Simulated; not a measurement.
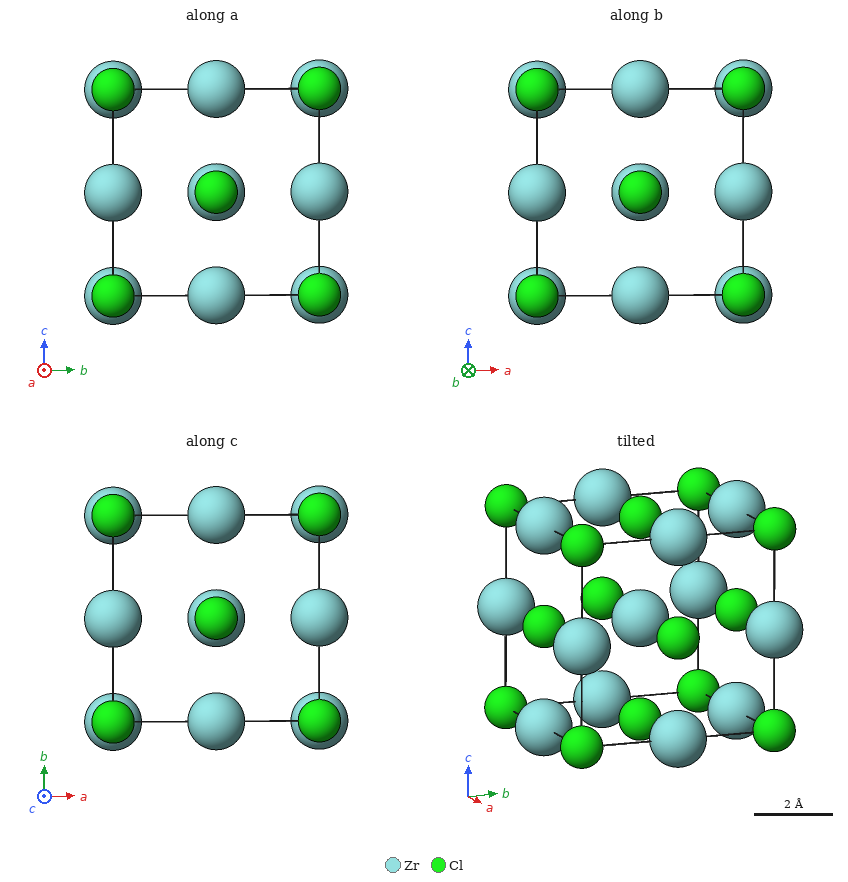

Crystal structure, spheres-only style, seen along the a axis, along the b axis, along the c axis and slightly off an axis. The wireframe shows the drawn cell (a repeat of the simulation cell).

Lattice parameters: a = 5.308 Å, b = 5.308 Å, c = 5.308 Å, α = 89.66°, β = 89.66°, γ = 89.66°. Put a along x and b in the xy plane.

Question: Put the structure into a POSCAR file.

Answer:
```
Zr Cl
1.0
     5.308    0.000    0.000
     0.032    5.308    0.000
     0.032    0.031    5.308
Zr Cl
4 4
Direct
  0.0000 0.0000 0.5000
  0.5000 0.0000 0.0000
  0.0000 0.5000 0.0000
  0.5000 0.5000 0.5000
  0.0000 0.0000 0.0000
  0.5000 0.0000 0.5000
  0.0000 0.5000 0.5000
  0.5000 0.5000 0.0000
```

The cell started as a structure type filled with these elements by a generator (whether the compound takes this form wasn't checked). Earlier steps of the study may have refined or changed the cell and positions. The program was used for an electronic-structure calculation on it.

Cost: the PBE single point behind this (2 atoms in its input) took 2.6 s of wall time on one thread of Intel Xeon 6975P-C (Granite Rapids), with a peak memory of 0.36 GiB. The host was shared, and the program was a development build.
